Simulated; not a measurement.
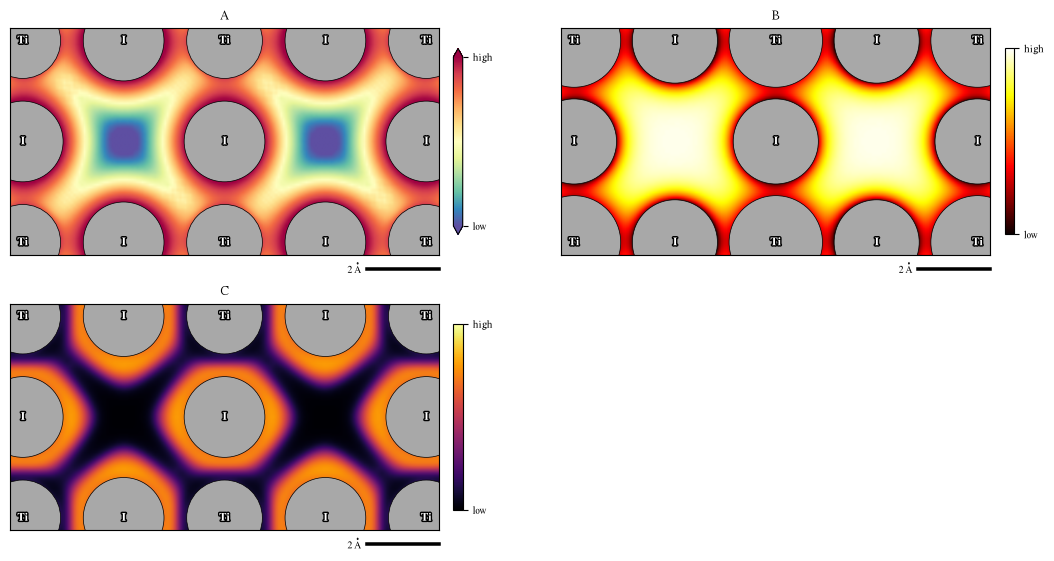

TiI4: 3 fields on the (001) plane of the conventional cell, with unlabelled colour scales. Grey discs cover the atomic cores.

Space group I4/mmm; a structure from a database of computed crystals, not necessarily the ambient phase; started from the SnF4-139 prototype, which need not be the ambient phase; computed without spin polarisation.

The calculation used DFT, r2SCAN+rVV10, plane waves, PAW.

> The panels show electron localisation function, electrostatic potential energy of an electron and valence pseudo-density in some order. Assign them.

Panel A: valence pseudo-density. Panel B: electrostatic potential energy of an electron (low next to the atoms, rising into the space between them). Panel C: electron localisation function. From the grid: Ti–I (2.81 Å): ρ at the midpoint is about 0.32 e/Å³, with its minimum of 0.27 e/Å³ about 1.2 Å from Ti; the ELF is about 0.60 at the midpoint.

Cost: the r2SCAN+rVV10 single point behind this (5 atoms in its input) took 88 s (wall time) on 2 threads of Intel Xeon Platinum 8259CL (Skylake/Cascade Lake), with a peak memory of 1.8 GiB. The host was shared, so the time is rough. The program was a development build.
